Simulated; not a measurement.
**What a change does: geometry relaxation on ScBi**

System: ScBi (Fm-3m, 2 atoms in the cell).
Method of the first run: DFT, PBE, all-electron LAPW, Dirac equation with spin-orbit coupling.

Text and figures count atoms from 1; the logs count them from 0 in places.

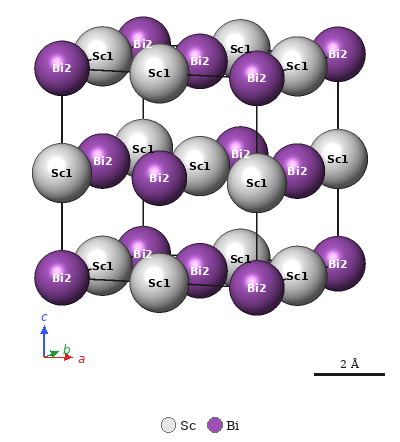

**Figure 1.** The input geometry (spheres-only view of the cell 4 times as large as that of the calculation, set on its symmetry axes, seen slightly off an axis; atoms are numbered from 1 in the order of the input).

## The input, the first run
```yaml
crystal:
  lattice:
    - [0.0, 3.0157311075, 3.0157311075]
    - [3.0157311075, 0.0, 3.0157311075]
    - [3.0157311075, 3.0157311075, 0.0]
  atoms:
    - { symbol: Sc, position: [0.5, 0.5, 0.5] }
    - { symbol: Bi, position: [0.0, 0.0, 0.0] }
kpoints:
  mp_grid: { grid: [12, 12, 12] }
scf:
  occupations: { method: fermi_dirac, width: 0.05 }
hamiltonian:
  xc: pbe
  pseudopotentials: { kind: all_electron, lapw: { basis_error: 0.0005 } }
output:
  forces: true
  stress: true
  eigenvalues: true
relax:
  f_tol: 0.005
  max_steps: 10
  cell: {}
magnetization:
  noncollinear: true
  spin_orbit: true
```

Command:
```bash
dft run input.yaml --threads 1 --pin off --max-ram 2048MiB --backend cpu --events-out ev --progress --plain --runs-dir out
```

Hardware: 1 thread of Arm Neoverse V1, 24 GiB of memory available, shared host.

## Output, shortened to warnings, some set-up lines, iterations and results (the first run)
```
Basis set: ecut = 237.2569326860435 eV, 459 PW (Γ), exchange–correlation at level 2
Symmetry: 48 space group operations + 48 with time reversal
k-points: 72 of 1728
Initial density: superposition of atomic densities (chi_scale 0.1, normalization cell, long waves kept (reshape's long-wave potential 0.00 eV rms))
[...]
SCF iter   1: F=—  HF=-607884.465378 eV  |F-HF|=—  |Δ(HF+E_count)|=         —  Δρ=1.83e-2  dr2=3.54e-1  dr2_m=0.00e0 (ungated)  ethr=7.36e-4  |M|=0.00e0 ∫|m|=0.00e0 μB  …
SCF iter   2: F=—  HF=-607884.393396 eV  |F-HF|=—  |Δ(HF+E_count)|=   7.20e-2  Δρ=1.31e-2  dr2=1.74e-1  dr2_m=0.00e0 (ungated)  ethr=7.36e-4  |M|=0.00e0 ∫|m|=0.00e0 μB  …
SCF iter   3: F=—  HF=-607884.388426 eV  |F-HF|=—  |Δ(HF+E_count)|=   4.97e-3  Δρ=8.08e-3  dr2=7.19e-2  dr2_m=0.00e0 (ungated)  ethr=3.63e-4  |M|=0.00e0 ∫|m|=0.00e0 μB  …
SCF iter   4: F=—  HF=-607884.389761 eV  |F-HF|=—  |Δ(HF+E_count)|=   1.33e-3  Δρ=1.49e-3  dr2=1.49e-3  dr2_m=0.00e0 (ungated)  ethr=3.10e-6  |M|=0.00e0 ∫|m|=0.00e0 μB  …
SCF iter   5: F=—  HF=-607884.390739 eV  |F-HF|=—  |Δ(HF+E_count)|=         —  Δρ=1.08e-3  dr2=1.58e-3  dr2_m=0.00e0 (ungated)  ethr=3.10e-6  |M|=0.00e0 ∫|m|=0.00e0 μB  …
[... 20 lines ...]
relax step   3: F+E_penalty+E_count = -607884.38994667 eV  Δ(F+E_penalty+E_count) = -5.893e-5 eV  max|allowed force component| = 1.356e-30 eV/Å  Δτ_max = 0.0000 Å  P = -0.001 …
SCF iter   1: F=—  HF=-607884.389947 eV  |F-HF|=—  |Δ(HF+E_count)|=         —  Δρ=1.07e-6  dr2=9.79e-10  dr2_m=0.00e0 (ungated)  ethr=9.79e-12  |M|=0.00e0 ∫|m|=0.00e0 μB  …
SCF iter   2: F=-607884.389947 eV  HF=-607884.389947 eV  |F-HF|=2.10e-9  |Δ(HF+E_count)|=   5.59e-9  Δρ=9.16e-7  dr2=8.59e-10  dr2_m=0.00e0 (ungated)  ethr=5.36e-12 (applied; …
SCF 4 converged in 2 iterations: F = -607884.389947 eV  dr2 = 8.59e-10
relax step   4: F+E_penalty+E_count = -607884.38994667 eV  Δ(F+E_penalty+E_count) = +2.678e-9 eV  max|allowed force component| = 4.712e-28 eV/Å  Δτ_max = 0.0000 Å  P = -0.001 …
basis re-selected at this cell: Δ(F+E_penalty+E_count) = +2.678e-9 eV, ΔP = +0.000 GPa vs the last step (what re-selecting the basis moved, after the strain that the cell walked since its last selection, with what the two solves' SCF thresholds leave and, on support functions, any second-order …
SCF converged after 2 iterations
Magnetization: |M| = 0.0000 μB,  M = (+0.0000, +0.0000, +0.0000) μB
Absolute magnetization: 0.0000 μB (∫|m|)
  site 0: m = (+0.0000, +0.0000, +0.0000) μB, |m| = 0.0000 μB  (R = 1.41 Å)
  site 1: m = (+0.0000, +0.0000, +0.0000) μB, |m| = 0.0000 μB  (R = 1.51 Å)
Free energy (F): -607884.389947 eV
Harris-Foulkes:  -607884.389947 eV  (|F-HF|=2.10e-9)
Internal energy: -607884.385737 eV  (E = F + TS)
E sigma→0 (E₀):  -607884.387842 eV
Entropy (-TS):   -0.004210 eV (-2.105 meV/atom)
Fermi energy:    13.364311 eV
--- Per-component energies (eV) ---
  E_band       = -2801.792584
  E_kinetic    = 706708.831368
  E_xc         = -11912.953100
  E_electrostatic = -1302680.264004  (all electrons and nuclei)
  E_smearing   = -0.004210  (= −TS)
  E_closure    = 0.000000  (closes the sum)
  E_atoms      = -607874.302091  (free atoms, spherical and without spin; not in F)
  Σ components = -607884.389947   (vs F -607884.389947, Δ=0.00e0)
  Basis errors (estimates in eV, not in F): energy 1.3e-4 per atom: plane waves 1.2e-4 (6.4e-5 summed), levels above the bands 6.4e-27, relativity 5.4e-8, radial functions 1.5e-5, core shells 3.2e-7; eigenvalues (radial functions only) 3.5e-7; not estimated: angular momenta, meshes, grids; target …
--- Forces (eV/Å), atoms counted from 1 ---
  atom   1  Sc    -0.00000000     0.00000000     0.00000000
  atom   2  Bi     0.00000000     0.00000000     0.00000000
  max |Σ_I F_I| component: 1.01e-27 eV/Å
--- Stress (GPa, compression-positive) ---
       -0.000897      -0.000000       0.000000
       -0.000000      -0.000897      -0.000000
        0.000000      -0.000000      -0.000897
  P = ⅓ Tr σ = -0.0009 GPa (-0.009 kbar)
--- Relaxed structure (3 steps of the walk, 3 accepted, 1 SCFs on fresh bases) ---
  F+E_penalty+E_count = -607884.38994667 eV   max|allowed force component| = 4.712e-28 eV/Å   (the final SCF, on the basis selected at the relaxed cell)
  cell:  # Å, volume = 54.6353 Å³
    - [1.353458196237891e-34, 3.0117181377127116, 3.0117181377127116]
[...]
```

The input of the second run differs as follows (lines with − go, lines with + come):
```diff
-  max_steps: 10
+  max_steps: 12
-magnetization:
-  noncollinear: true
-  spin_orbit: true
```

Predict how the results change.

Spin–orbit coupling is switched off. The total energies belong to different models, so their difference says nothing on which is more stable or more accurate. The volume per atom goes from 27.32 to 27.43 Å³. The SCF takes 12 iterations over all geometry steps against 22. On the same kind of shared host the second run took about 0.058 times as long.

## Output, shortened to warnings, some set-up lines, iterations and results (the second run)
```
Basis set: ecut = 235.86299424499472 eV, 459 PW (Γ), exchange–correlation at level 2
Symmetry: 48 space group operations
k-points: 72 of 1728
Initial density: superposition of atomic densities (chi_scale 0.1, normalization cell, long waves kept (reshape's long-wave potential 0.00 eV rms))
[...]
SCF iter   1: F=—  HF=-606502.959723 eV  |F-HF|=—  |Δ(HF+E_count)|=         —  Δρ=1.77e-2  dr2=3.13e-1  ethr=6.52e-4  ⟨swp⟩=2.2  Hψ=13067  notcnv=0
SCF iter   2: F=—  HF=-606502.886997 eV  |F-HF|=—  |Δ(HF+E_count)|=   7.27e-2  Δρ=9.56e-3  dr2=7.96e-2  ethr=6.52e-4  ⟨swp⟩=2.1  Hψ=6491  notcnv=0
SCF iter   3: F=—  HF=-606502.898160 eV  |F-HF|=—  |Δ(HF+E_count)|=   1.12e-2  Δρ=7.94e-3  dr2=6.99e-2  ethr=1.66e-4  ⟨swp⟩=2.0  Hψ=6378  notcnv=0
SCF iter   4: F=—  HF=-606502.898997 eV  |F-HF|=—  |Δ(HF+E_count)|=   8.38e-4  Δρ=1.64e-3  dr2=1.61e-3  ethr=3.34e-6  ⟨swp⟩=2.0  Hψ=10236  notcnv=0
SCF iter   5: F=—  HF=-606502.898167 eV  |F-HF|=—  |Δ(HF+E_count)|=         —  Δρ=1.00e-3  dr2=1.09e-3  ethr=3.34e-6  ⟨swp⟩=3.0  Hψ=6270  notcnv=0
[... 6 lines ...]
relax step   1: F+E_penalty+E_count = -606502.89780467 eV  Δ(F+E_penalty+E_count) = +0.000e0 eV  max|allowed force component| = 1.676e-30 eV/Å  Δτ_max = 0.0000 Å  P = +0.008 …
SCF iter   1: F=—  HF=-606502.897805 eV  |F-HF|=—  |Δ(HF+E_count)|=         —  Δρ=3.00e-6  dr2=7.21e-9  ethr=9.57e-12  ⟨swp⟩=5.5  Hψ=10740  notcnv=0
SCF iter   2: F=-606502.897805 eV  HF=-606502.897805 eV  |F-HF|=5.82e-10  |Δ(HF+E_count)|=   8.02e-8  Δρ=2.16e-6  dr2=4.02e-9  ethr=9.57e-12  ⟨swp⟩=2.0  Hψ=6131  notcnv=0
SCF 2 converged in 2 iterations: F = -606502.897805 eV  dr2 = 4.02e-9
relax step   2: F+E_penalty+E_count = -606502.89780467 eV  Δ(F+E_penalty+E_count) = -1.281e-9 eV  max|allowed force component| = 1.298e-30 eV/Å  Δτ_max = 0.0000 Å  P = +0.008 …
basis re-selected at this cell: Δ(F+E_penalty+E_count) = -1.281e-9 eV, ΔP = +0.000 GPa vs the last step (what re-selecting the basis moved, after the strain that the cell walked since its last selection, with what the two solves' SCF thresholds leave and, on support functions, any second-order …
SCF converged after 2 iterations
Free energy (F): -606502.897805 eV
Harris-Foulkes:  -606502.897805 eV  (|F-HF|=5.82e-10)
Internal energy: -606502.894696 eV  (E = F + TS)
E sigma→0 (E₀):  -606502.896250 eV
Entropy (-TS):   -0.003109 eV (-1.554 meV/atom)
Fermi energy:    13.220956 eV
--- Per-component energies (eV) ---
  E_band       = -2809.735675
  E_kinetic    = 699011.038696
  E_xc         = -11870.635600
  E_electrostatic = -1293643.297792  (all electrons and nuclei)
  E_smearing   = -0.003109  (= −TS)
  E_closure    = 0.000000  (closes the sum)
  E_atoms      = -606493.100696  (free atoms, spherical and without spin; not in F)
  Σ components = -606502.897805   (vs F -606502.897805, Δ=0.00e0)
  Basis errors (estimates in eV, not in F): energy 1.4e-4 per atom: plane waves 1.2e-4 (6.6e-5 summed), levels above the bands 2.7e-27, relativity 5.1e-9, radial functions 1.6e-5, core shells 3.3e-7; eigenvalues (radial functions only) 3.6e-7; not estimated: angular momenta, meshes, grids; target …
--- Forces (eV/Å), atoms counted from 1 ---
  atom   1  Sc    -0.00000000    -0.00000000    -0.00000000
  atom   2  Bi     0.00000000    -0.00000000    -0.00000000
  max |Σ_I F_I| component: 1.87e-30 eV/Å
--- Stress (GPa, compression-positive) ---
        0.008393       0.000000      -0.000000
        0.000000       0.008393       0.000000
       -0.000000       0.000000       0.008393
  P = ⅓ Tr σ = 0.0084 GPa (0.084 kbar)
--- Relaxed structure (1 steps of the walk, 1 accepted, 1 SCFs on fresh bases) ---
  F+E_penalty+E_count = -606502.89780467 eV   max|allowed force component| = 1.298e-30 eV/Å   (the final SCF, on the basis selected at the relaxed cell)
  cell:  # Å, volume = 54.8539 Å³
    - [0.0, 3.0157311075, 3.0157311075]
    - [3.0157311075, 0.0, 3.0157311075]
    - [3.0157311075, 3.0157311075, 0.0]
  atoms:
    - { symbol: Sc, position: [0.5, 0.5, 0.5] }
    - { symbol: Bi, position: [0.0, 0.0, 0.0] }
```

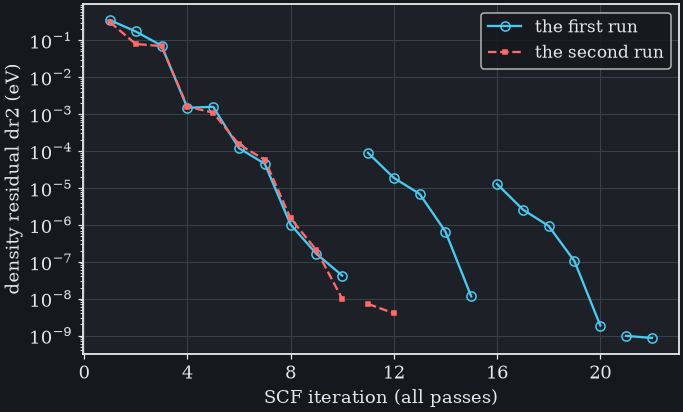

**Figure 2.** Convergence of the two runs: density residual dr2 against the SCF iteration. A break in a curve parts two SCF passes. The first run takes 22 iterations in all, and the second run takes 12.

## The two runs side by side

```csv
quantity,the first run,the second run
outcome,converged,converged
free energy per atom (eV),−303942.1950,−303251.4489
"energy per atom, smearing taken to zero (eV)",−303942.1939,−303251.4481
net moment of the cell (μB),0.00,–
absolute moment of the cell (μB),0.00,–
pressure (GPa),0.00,0.01
volume per atom (Å³),27.32,27.43
largest force (eV/Å),0.000,0.000
SCF iterations,22,12
irreducible k-points,72,72
wall time (shared host),11 min,37 s
```

For the second run: Spin–orbit coupling is left out, which matters for Bi.
